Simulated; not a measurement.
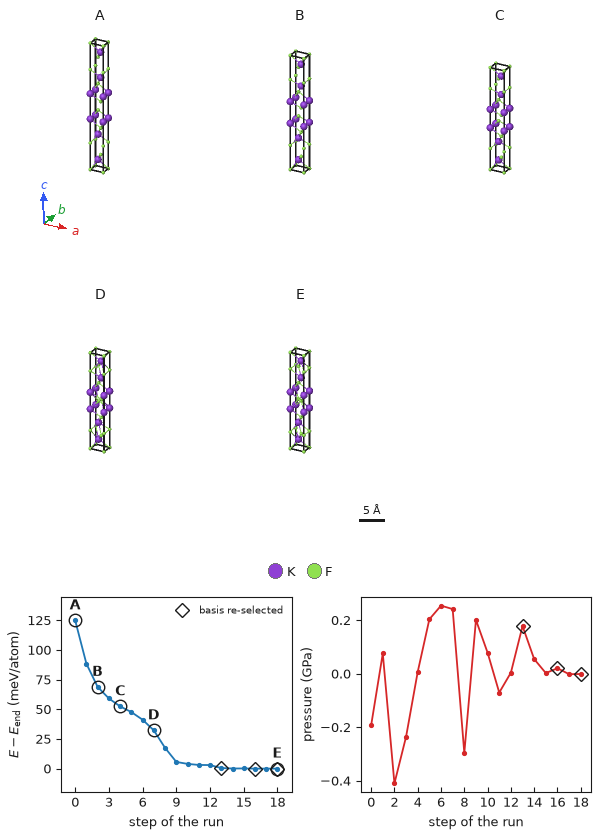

Frames of a relaxation of crystalline K2F3 (built on the tetradymite_166 type), marked on the history of the run. The picture is a ball-and-stick view of the conventional cell (3 times the calculation's cell), seen slightly off an axis. Lengths and directions refer to the drawn axes.

Case: tetradymite type (R-3m, No. 166).

These are results of an electronic-structure code, DFT PBE, scalar-relativistic, plane waves, PAW, not measurements.

Input file:
```yaml
crystal:
  lattice:
    - [1.8795062345, 1.0851334304, 8.7124647868]
    - [-1.8795062345, 1.0851334304, 8.7124647868]
    - [0.0, -2.1702668608, 8.7124647868]
  atoms:
    - { symbol: K, position: [0.4, 0.4, 0.4] }
    - { symbol: K, position: [0.6, 0.6, 0.6] }
    - { symbol: F, position: [0.0, 0.0, 0.0] }
    - { symbol: F, position: [0.2095, 0.2095, 0.2095], spin: 0.5 }
    - { symbol: F, position: [0.7905, 0.7905, 0.7905], spin: 0.5 }
basis:
  ecutwfc: 420
kpoints:
  mp_grid: { grid: [12, 12, 12] }
hamiltonian:
  xc: pbe
scf:
  occupations: { method: gaussian, width: 0.1 }
output:
  forces: true
  stress: true
  eigenvalues: true
  populations: true
magnetization:
  spin_polarized: true
relax:
  adjacent_minimum: "off"
  f_tol: 0.01
  max_steps: 80
  cell: { stress_tol: 0.05 }
```

Command:
```bash
dft run input.yaml --threads 1 --pin off --max-ram 2560MiB --backend cpu --events-out ev --progress --plain --runs-dir out
```

What happens along the run?

Answer. Over 15 accepted moves (18 points after the start) the energy falls by 125 meV per atom. Largest force component: 0.25 eV/Å at the start, 0.00071 eV/Å at the end. Pressure: −0.19 GPa at the start and 0.00 GPa at the end. The SCF was repeated 3 times at an unchanged geometry on a basis and grid sized afresh for the cell, which shifted the energy by 2.5 meV per atom at most. The largest moves relative to the cell, 0.78 Å, are those of F4 and F5. F5 goes along +c. By element the largest moves are F 0.78 Å, K 0.24 Å. Cell: a = b 3.759 → 3.978 Å (+5.8 %), c 26.137 → 19.860 Å (−24.0 %). Volume −14.9 %. Among the contacts that change: K1–K2 5.227 → 3.499 Å, K1–F4 4.318 → 2.933 Å, K1–F5 2.635 → 2.842 Å, K1–F3 2.783 → 2.776 Å. New near contacts form: K1–F4 (4.32 → 2.93 Å), K2–F5 (4.32 → 2.93 Å). Among the angles between lasting bonds that change: K1–F3–K2 95.0° → 88.5°, K1–F3–K1 85.0° → 91.5°, F3–K2–F3 85.0° → 91.5°. The space group stays R-3m (No. 166). Cost: 10 min on 1 thread of Intel(R) Xeon(R) 6975P-C (Granite Rapids), on a shared host, peak memory 0.95 GiB. Energy changes below include the shifts from bases selected anew. From step 0 to 2: K atoms move most (0.12 Å), volume +1.0 %, energy −56.0 meV per atom. From step 2 to 4: F atoms move most (0.13 Å), volume −8.4 %, energy −16.4 meV per atom. From step 4 to 7: F atoms move most (0.32 Å), volume −7.3 %, energy −20.2 meV per atom. From step 7 to 18: F atoms move most (0.39 Å), volume −0.9 %, energy −32.2 meV per atom.

| step | E − E(0), meV/atom | largest force component, eV/Å | pressure, GPa | volume, Å³/atom | note |
| --- | --- | --- | --- | --- | --- |
| 0 | 0.00 | 0.2474 | -0.19 | 21.323 |  |
| 1 | -36.51 | 0.1313 | 0.08 | 21.489 |  |
| 2 | -56.04 | 0.0232 | -0.41 | 21.537 |  |
| 3 | -65.76 | 0.0410 | -0.24 | 20.755 |  |
| 4 | -72.45 | 0.0915 | 0.01 | 19.735 |  |
| 5 | -77.26 | 0.1566 | 0.20 | 19.036 |  |
| 6 | -83.69 | 0.1942 | 0.25 | 18.649 |  |
| 7 | -92.68 | 0.2292 | 0.24 | 18.300 |  |
| 8 | -107.44 | 0.2061 | -0.30 | 18.349 |  |
| 9 | -119.26 | 0.1228 | 0.20 | 17.919 |  |
| 10 | -120.91 | 0.0579 | 0.08 | 18.111 |  |
| 11 | -121.80 | 0.0100 | -0.07 | 18.108 |  |
| 12 | -121.90 | 0.0011 | 0.00 | 18.077 |  |
| 13 | -124.40 | 0.0012 | 0.18 | 18.077 | same geometry, new basis |
| 14 | -124.80 | 0.0012 | 0.05 | 18.108 |  |
| 15 | -124.75 | 0.0014 | 0.00 | 18.132 |  |
| 16 | -124.89 | 0.0014 | 0.02 | 18.132 | same geometry, new basis |
| 17 | -124.89 | 0.0007 | 0.00 | 18.140 |  |
| 18 | -124.90 | 0.0007 | 0.00 | 18.140 | same geometry, new basis |
